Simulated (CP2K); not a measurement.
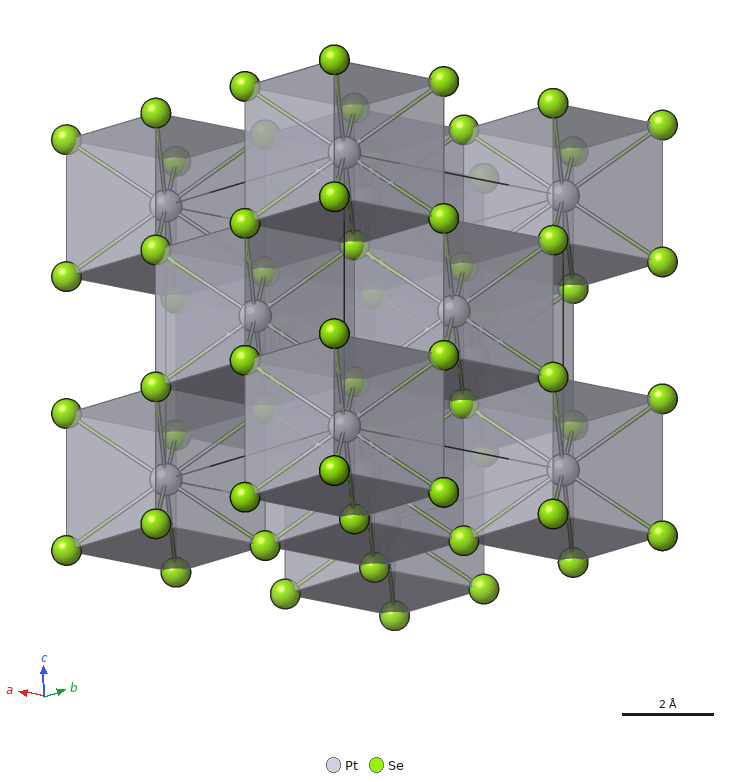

The structure (polyhedral view of the cell 4 times as large as that of the calculation, set on its symmetry axes, seen at an oblique angle; polyhedra are completed across the faces of the cell). An atom can appear more than once, as a periodic image.

## Single-point calculation, with input and output: PtSe2

The run: single-point calculation of PtSe2 (Fm-3m, 3 atoms in the cell). Method and program: with the settings of its input (CP2K 2026.2).

The structure was built on a prototype by a generator. Some settings of this run were made unusual or wrong on purpose. The geometry comes from this level: r2SCAN.

**What the program printed**
```
rp1uov

 CP2K| version string:                                       CP2K version 2026.2
 CP2K|            -lib tblite libvori libbqb
 CP2K| Input file name                                                   run.inp

 GLOBAL| Force Environment number                                              1
 GLOBAL| Cholesky decomposition library                                ScaLAPACK
 GLOBAL| Direct generalized diagonalization requested                          F
 GLOBAL| Matrix multiplication library                                 ScaLAPACK

 GENERATE|  Preliminary Number of Bonds generated:                             0
 GENERATE|  Achieved consistency in connectivity generation.

 *******************************************************************************
 *******************************************************************************
 **                                                                           **
 **     #####                         ##              ##                      **
 **    ##   ##            ##          ##              ##                      **
 **   ##     ##                       ##            ######                    **
 **   ##     ##  ##   ##  ##   #####  ##  ##   ####   ##    #####    #####    **
 **   ##     ##  ##   ##  ##  ##      ## ##   ##      ##   ##   ##  ##   ##   **
 **   ##  ## ##  ##   ##  ##  ##      ####     ###    ##   ######   ######    **
 **    ##  ###   ##   ##  ##  ##      ## ##      ##   ##   ##       ##        **
 **     #######   #####   ##   #####  ##  ##  ####    ##    #####   ##        **
 **           ##                                                    ##        **
 **                                                                           **
 **                                                ... make the atoms dance   **
 **                                                                           **
 **                      J. Chem. Phys. 152, 194103 (2020)                    **
 **                                                                           **
 *******************************************************************************

 *** available. The full set of unoccupied MOs will be used. Use           ***
 *** 'ADDED_MOS -1' to always use all available MOs and to get rid of this ***
 *** warning.                                                              ***

 TOTAL NUMBERS AND MAXIMUM NUMBERS

  Total number of            - Atomic kinds:                                   2
                             - Atoms:                                          3
                             - Shell sets:                                     3
                             - Shells:                                         8
                             - Primitive Cartesian functions:                 14
                             - Cartesian basis functions:                     19
                             - Spherical basis functions:                     18

  Maximum angular momentum of- Orbital basis functions:                        2
                             - Local part of the GTH pseudopotential:          2
                             - Non-local part of the GTH pseudopotential:      5

 SCF PARAMETERS         Density guess:                                    ATOMIC
                        --------------------------------------------------------
                        max_scf:                                              80
                        max_scf_history:                                       0
                        max_diis:                                              4
                        --------------------------------------------------------
                        eps_scf:                                        1.00E-06
                        eps_scf_history:                                0.00E+00
                        eps_diis:                                       1.00E-01
                        eps_eigval:                                     1.00E-05
                        --------------------------------------------------------
                        level_shift [a.u.]:                             0.000000
                        added MOs                                         3    0
                        --------------------------------------------------------
                        Mixing method:                            BROYDEN_MIXING
                                                charge density mixing in g-space
                        --------------------------------------------------------
                        Smear method:                                FERMI_DIRAC
                        Electronic temperature [K]:                        232.0
                        Electronic temperature [a.u.]:                  7.35E-04
                        Accuracy threshold:                             1.00E-10
                        --------------------------------------------------------
                        No outer SCF

 Extrapolation method: initial_guess

 Number of electrons:                                                         30
 Number of occupied orbitals:                                                 15
 Number of molecular orbitals:                                                18

 Number of orbital functions:                                                 18
 Number of independent orbital functions:                                     18

 SCF WAVEFUNCTION OPTIMIZATION

  ------------------------------------------------------------------------------
     1 NoMix/Diag. 0.15E+01    0.3     0.44790967      -139.2099067582 -1.39E+02
     2 Broy./Diag. 0.15E+01    0.3     0.72340240      -138.3963502063  8.14E-01
     3 Broy./Diag. 0.15E+01    0.3     0.54779816      -136.4383704746  1.96E+00
     4 Broy./Diag. 0.15E+01    0.3     0.21383489      -138.3163963483 -1.88E+00
     5 Broy./Diag. 0.15E+01    0.4     0.10991305      -139.1682189559 -8.52E-01
     6 Broy./Diag. 0.15E+01    0.3     0.05360083      -138.7309181170  4.37E-01
     7 Broy./Diag. 0.15E+01    0.3     0.02514890      -138.9447050928 -2.14E-01
     8 Broy./Diag. 0.15E+01    0.3     0.00995705      -138.8444282915  1.00E-01
     9 Broy./Diag. 0.15E+01    0.3     0.00032569      -138.8872093034 -4.28E-02
    10 Broy./Diag. 0.15E+01    0.3     0.00020012      -138.8856666657  1.54E-03
    11 Broy./Diag. 0.15E+01    0.3     0.00001967      -138.8848026538  8.64E-04
    12 Broy./Diag. 0.15E+01    0.3     0.00000955      -138.8848489737 -4.63E-05
    13 Broy./Diag. 0.15E+01    0.3     0.00000071      -138.8848515342 -2.56E-06

  *** SCF run converged in    13 steps ***

  Electronic density on regular grids:        -29.9999999953        0.0000000047
  Core density on regular grids:               29.9999999967       -0.0000000033
  Total charge density on r-space grids:        0.0000000014
  Total charge density g-space grids:           0.0000000014

  Overlap energy of the core charge distribution:               0.00000000012269
  Self energy of the core charge distribution:               -222.62257214343231
  Core Hamiltonian energy:                                     50.98799983068076
  Hartree energy:                                              48.81583576852256
  Exchange-correlation energy:                                -16.06579689817721
  Electronic entropic energy:                                  -0.00031809194399
  Fermi energy:                                                 0.35649564747143

  Total energy:                                              -138.88485153421249
  Total energy (extrapolated to T->0):                       -138.88469248824049

 KPOINTS| Band Structure Calculation
 KPOINTS| Number of k-point sets                                               7
 KPOINTS| Number of added MOs/bands                                            6
 KPOINTS| Number of k-points in set    1                                       1
 KPOINTS| In units of b-vector [2pi/Bohr]
 KPOINTS| Special point     1 not specifi     0.000000     0.000000     0.000000
 KPOINTS| Time for k-point line                                            0.001
 KPOINTS| Number of k-points in set    2                                       1
 KPOINTS| In units of b-vector [2pi/Bohr]
 KPOINTS| Special point     1 not specifi     0.500000     0.000000     0.500000
 KPOINTS| Time for k-point line                                            0.001
 KPOINTS| Number of k-points in set    3                                       1
 KPOINTS| In units of b-vector [2pi/Bohr]
 KPOINTS| Special point     1 not specifi     0.625000     0.250000     0.625000
 KPOINTS| Time for k-point line                                            0.001
 KPOINTS| Number of k-points in set    4                                       1
 KPOINTS| In units of b-vector [2pi/Bohr]
 KPOINTS| Special point     1 not specifi     0.375000     0.375000     0.750000
 KPOINTS| Time for k-point line                                            0.001
 KPOINTS| Number of k-points in set    5                                       1
 KPOINTS| In units of b-vector [2pi/Bohr]
 KPOINTS| Special point     1 not specifi     0.500000     0.500000     0.500000
 KPOINTS| Time for k-point line                                            0.001
 KPOINTS| Number of k-points in set    6                                       1
 KPOINTS| In units of b-vector [2pi/Bohr]
 KPOINTS| Special point     1 not specifi     0.500000     0.250000     0.750000
 KPOINTS| Time for k-point line                                            0.001
 KPOINTS| Number of k-points in set    7                                       1
 KPOINTS| In units of b-vector [2pi/Bohr]
 KPOINTS| Special point     1 not specifi     0.100000     0.000000     0.100000
 KPOINTS| Time for k-point line                                            0.001

 ENERGY| Total FORCE_EVAL ( QS ) energy [hartree]           -138.884851851709442

 FORCES| Atomic forces [hartree/bohr]
 FORCES|   Atom     x               y               z               |f|
 FORCES|      1  1.26272629E-14 -5.63320148E-08  1.21703764E-07   1.34108545E-07
 FORCES|      2  1.24341495E-08  2.84023525E-08 -3.90777041E-08   4.98835510E-08
 FORCES|      3 -1.24341581E-08  2.78872307E-08 -8.25372705E-08   8.80040167E-08
 FORCES| Sum     4.06953084E-15 -4.24315966E-11  8.87889030E-11
 FORCES| Total atomic force                                       9.84068580E-11

 STRESS| Analytical stress tensor [bar]
 STRESS|                        x                   y                   z
 STRESS|      x        1.85463854181E+05  -6.07634016685E-01  -4.29662053980E-01
 STRESS|      y       -6.07634016685E-01   1.85464130767E+05  -8.43691770536E-01
 STRESS|      z       -4.29662053980E-01  -8.43691770536E-01   1.85464804867E+05
 STRESS| 1/3 Trace                                             1.85464263272E+05
 STRESS| Determinant                                           6.37941295612E+15

 STRESS| Eigenvectors and eigenvalues of the analytical stress tensor [bar]
 STRESS|                        1                   2                   3
 STRESS| Eigenvalues   1.85462948184E+05   1.85464465104E+05   1.85465376527E+05
 STRESS|      x           0.634688963588     -0.772669927372     -0.012292389273
 STRESS|      y           0.637606600978      0.532599642375     -0.556592708658
 STRESS|      z           0.436609369905      0.345425540857      0.830694561096
```

This output came from the following input.

**The input**
```
&GLOBAL
 PROJECT run
 RUN_TYPE ENERGY_FORCE
 PRINT_LEVEL LOW
&END GLOBAL
&FORCE_EVAL
 METHOD QS
 STRESS_TENSOR ANALYTICAL
 &DFT
  BASIS_SET_FILE_NAME BASIS_MOLOPT
  POTENTIAL_FILE_NAME GTH_POTENTIALS
  &QS
   EXTRAPOLATION USE_GUESS
  &END QS
  &MGRID
   CUTOFF 350
   REL_CUTOFF 50
  &END MGRID
  &XC
   &XC_FUNCTIONAL PBE
   &END XC_FUNCTIONAL
  &END XC
  &KPOINTS
   SCHEME MONKHORST-PACK 5 5 5
   SYMMETRY F
   FULL_GRID F
  &END KPOINTS
  &SCF
   ADDED_MOS 9
   EPS_SCF 1e-6
   MAX_SCF 80
   &DIAGONALIZATION
   &END DIAGONALIZATION
   &MIXING
    METHOD BROYDEN_MIXING
    ALPHA 1.5
   &END MIXING
   &SMEAR
    METHOD FERMI_DIRAC
    ELECTRONIC_TEMPERATURE [K] 232
   &END SMEAR
   &PRINT
    &ITERATION_INFO
    &END ITERATION_INFO
   &END PRINT
  &END SCF
  &PRINT
   &BAND_STRUCTURE
    FILE_NAME bands.bs
    ADDED_MOS 6
    &KPOINT_SET
     UNITS B_VECTOR
     SPECIAL_POINT 0.00000000 0.00000000 0.00000000
     NPOINTS 0
    &END KPOINT_SET
    &KPOINT_SET
     UNITS B_VECTOR
     SPECIAL_POINT 0.50000000 0.00000000 0.50000000
     NPOINTS 0
    &END KPOINT_SET
    &KPOINT_SET
     UNITS B_VECTOR
     SPECIAL_POINT 0.62500000 0.25000000 0.62500000
     NPOINTS 0
    &END KPOINT_SET
    &KPOINT_SET
     UNITS B_VECTOR
     SPECIAL_POINT 0.37500000 0.37500000 0.75000000
     NPOINTS 0
    &END KPOINT_SET
    &KPOINT_SET
     UNITS B_VECTOR
     SPECIAL_POINT 0.50000000 0.50000000 0.50000000
     NPOINTS 0
    &END KPOINT_SET
    &KPOINT_SET
     UNITS B_VECTOR
     SPECIAL_POINT 0.50000000 0.25000000 0.75000000
     NPOINTS 0
    &END KPOINT_SET
    &KPOINT_SET
     UNITS B_VECTOR
     SPECIAL_POINT 0.10000000 0.00000000 0.10000000
     NPOINTS 0
    &END KPOINT_SET
   &END BAND_STRUCTURE
  &END PRINT
 &END DFT
 &SUBSYS
  &CELL
   A 4.42775528 0.00000000 0.00000000
   B 2.21387764 3.83454855 0.00000000
   C 2.21387764 1.27818285 3.61524704
  &END CELL
  &COORD
   SCALED
   Pt 0.00000000 0.00000000 -0.00000000
   Se 0.25000000 0.25000000 0.25000000
   Se 0.75000000 0.75000000 0.75000000
  &END COORD
  &KIND Pt
   BASIS_SET SZV-MOLOPT-SR-GTH
   POTENTIAL GTH-PBE
  &END KIND
  &KIND Se
   BASIS_SET SZV-MOLOPT-SR-GTH
   POTENTIAL GTH-PBE
  &END KIND
 &END SUBSYS
 &PRINT
  &STRESS_TENSOR
  &END STRESS_TENSOR
  &FORCES
  &END FORCES
 &END PRINT
&END FORCE_EVAL
```

Launch command:
```bash
cp2k.psmp -i run.inp
```

**What the run reported**

```json
{"quantity": "outcome", "value": "converged"}
{"quantity": "space group (tolerance 0.01 Å)", "value": "Fm-3m (225)"}
{"quantity": "electrons treated", "value": "30"}
{"quantity": "free energy", "value": "−3779.2493 eV"}
{"quantity": "band gap", "value": "none (metallic)"}
{"quantity": "pressure", "value": "18.55 GPa"}
{"quantity": "largest force (length of the vector)", "value": "under 0.001 eV/Å"}
{"quantity": "hardware", "value": "2 threads of Arm Neoverse V1, 24 GiB of memory available, shared host"}
{"quantity": "wall time", "value": "4.8 s (CPU time 8.2 s)"}
{"quantity": "peak memory", "value": "0.23 GiB"}
```

Some settings of this run were drawn to be unusual or wrong. It converged; results that depend on the unusual settings are not reference values.
